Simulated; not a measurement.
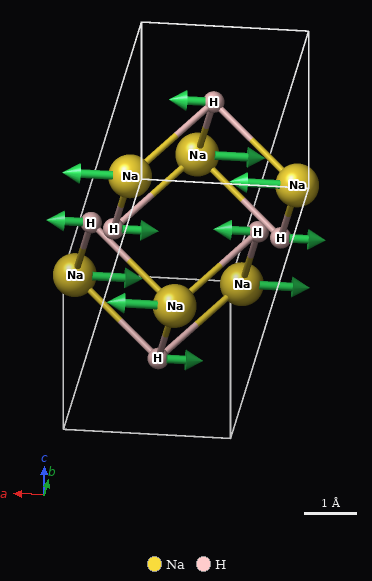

The lowest optical mode of solid NaH (a generated structure), space group Cmcm (No. 63), at the zone centre. The green arrows are the displacements of the atoms (eigenvector over the root of the mass), of arbitrary overall length and sign. The picture is a ball-and-stick view of the conventional cell (2 times the calculation's cell), seen from a free direction. Lengths and directions refer to the drawn axes.

The calculation used DFT PBE, scalar-relativistic, plane waves, PAW. Set-up: plane-wave cutoff 420 eV; k-point mesh 8 × 8 × 8; occupations fixed; no spin polarisation.

Frequencies are those without the non-analytic (LO–TO) term.

Question: Is this crystal at a minimum with respect to the drawn distortion?

Answer: Yes: this softest mode has a real frequency, and so have all others here. That speaks for this wave vector alone: the rest of the zone isn't judged here. This is the B₁g mode at 2.87 THz, the lowest optical level, Raman-active by symmetry. All motion is along a; atoms of one kind move against one another, with no net shift of any sublattice; it mainly bends the H–Na bonds; the kinetic energy is shared as Na 98 %, H 2 %.

Run time: the PBE phonon run behind this took 11 min of wall time on one thread of Arm Neoverse V1, with a peak memory of 1 GiB. Command: `dft run input.yaml --threads 1 --pin off --max-ram 3072MiB --backend cpu --events-out ev --progress --plain --runs-dir out`. The host was shared with other jobs. The program was a development build.
